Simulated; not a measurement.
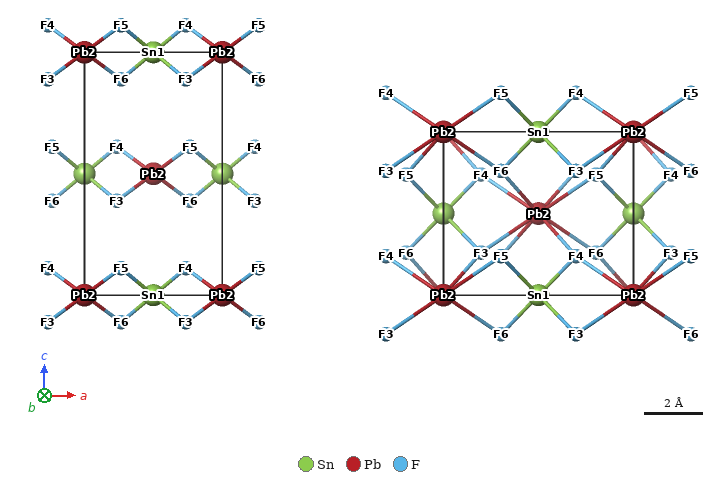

Two geometries of a crystal of SnPbF$_{4}$ (built on the BPS4-23 type type), drawn at one scale. One is the start of a relaxation, the other its converged end. The picture is a ball-and-stick view of the conventional cell (2 times the calculation's cell), seen along the b axis. Lengths and directions refer to the drawn axes.

These are results of an electronic-structure code, DFT, PBEsol, plane waves, PAW, not measurements. Set-up: plane-wave cutoff 420 eV; k-point mesh 6 × 6 × 6; occupations fermi dirac; smearing width 0.03 eV; no spin polarisation; cell and atoms relaxed; force threshold 0.01 eV/Å; at most 120 steps.

**Which of the two is the end point?**

The right one is the relaxed one. After 27 accepted moves (32 points after the start) the energy has fallen by 20.769 eV per cell of the calculation. The largest force component goes from 12 to 0.0011 eV/Å. Pressure: 93.06 GPa at the start and 0.00 GPa at the end. The line search rejected the trial step at point 10 of the run, counted from 0. At 4 points the geometry stayed and the basis and grid were re-selected for the new cell (energy shift of 0.453 eV per cell of the calculation at most each time). The largest moves relative to the cell, 0.82 Å, are those of F3, F4, F5 and F6. F4 goes along [−1 1 3]. Sn and Pb stay in place. Cell: a 4.771 → 6.574 Å (+37.8 %), b 5.277 → 5.642 Å (+6.9 %), c 8.401 → 5.647 Å (−32.8 %). Volume −1.0 %. Near-neighbour distances that change, for instance: Pb2–F3 3.831 → 2.453 Å, Pb2–F3 (another image) 1.853 → 2.758 Å, Sn1–Pb2 2.386 → 3.287 Å, Sn1–F3 1.758 → 2.308 Å. New near contacts form: Pb2–F3 (3.83 → 2.45 Å), Pb2–F4 (3.83 → 2.45 Å), Pb2–F5 (3.83 → 2.45 Å), Pb2–F6 (3.83 → 2.45 Å). Among the angles between lasting bonds that change: F3–Sn1–F4 100.7° → 111.6°, F3–Sn1–F6 115.7° → 108.4°, F3–Sn1–F5 112.3° → 108.4°. The space group (tolerance 0.01 Å) goes from I222 (No. 23) to I-42m (No. 121).

The PBEsol relaxation behind this (6 atoms in its input) took 8.9 min of wall time on 2 threads of Intel Xeon at 2.5 GHz (Skylake/Cascade Lake), with a peak memory of 0.49 GiB. Launch command: `dft run input.yaml --threads 2 --pin off --max-ram 2211MiB --backend cpu --events-out ev --progress --plain --runs-dir out`. The host was shared with other jobs. The program was a development build.
